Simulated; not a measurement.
System: tetragonally strained zincblende GaAs, space group I-4m2 (No. 119), 2 atoms in the primitive cell, relaxed with r2SCAN, then under +1 % uniaxial z strain; a = 4.007 Å, c = 5.723 Å (tetragonal axes). Run without spin-orbit coupling: r2SCAN, built-in PAW set, 8×8×8 k mesh, 500 eV cutoff, fixed occupations. Run with it: r2SCAN, built-in PAW set, 8×8×8 k mesh, 500 eV cutoff, Fermi-Dirac smearing of 0.02 eV. Neither carries moments.

Without spin-orbit coupling the direct gap is 0.86 eV at Γ.

### What does spin-orbit coupling change near the gap?

Without it a twofold level lies 0.060 eV above a single one. The coupling mixes them into three pairs, the lower two 0.038 and 0.348 eV under the top one. The vertical gap goes from 0.86 to 0.76 eV at Γ. The smallest gap over all k points computed narrows from 0.86 eV (valence top at Γ, conduction bottom at Γ) to 0.76 eV.

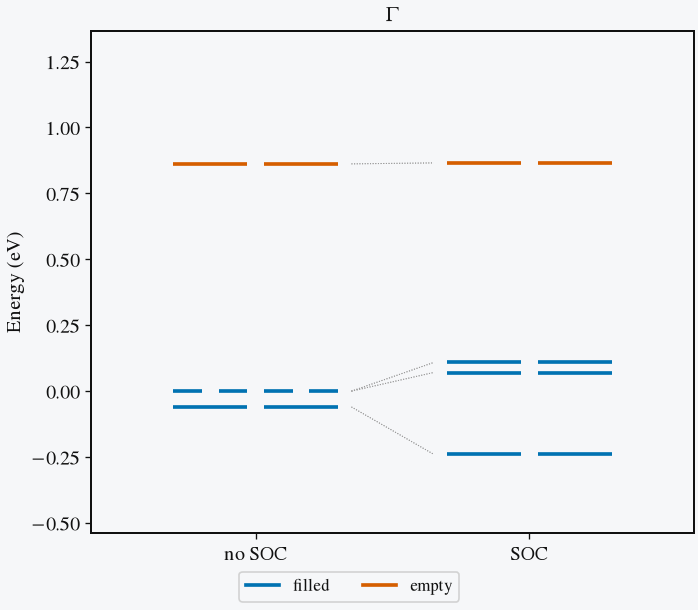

Levels at Γ, each bar one state with spin counted. Zero is the valence top without spin-orbit coupling, and the two sets are aligned on the mean of the six top valence states at Γ.

The PAW data sets were made with another functional. LDA, GGA and most meta-GGA functionals understate gaps.

Timing: of two timed runs behind this (inputs of 2 atoms), the shorter needed 4.4 s of wall time and the longer 13 s, on 2 threads of AMD EPYC 7R13 (Zen 3), plus one NVIDIA H100 GPU for one of the runs. Of these: r2SCAN single point, 4.4 s on 2 threads. The hosts were shared, and the program was a development build.
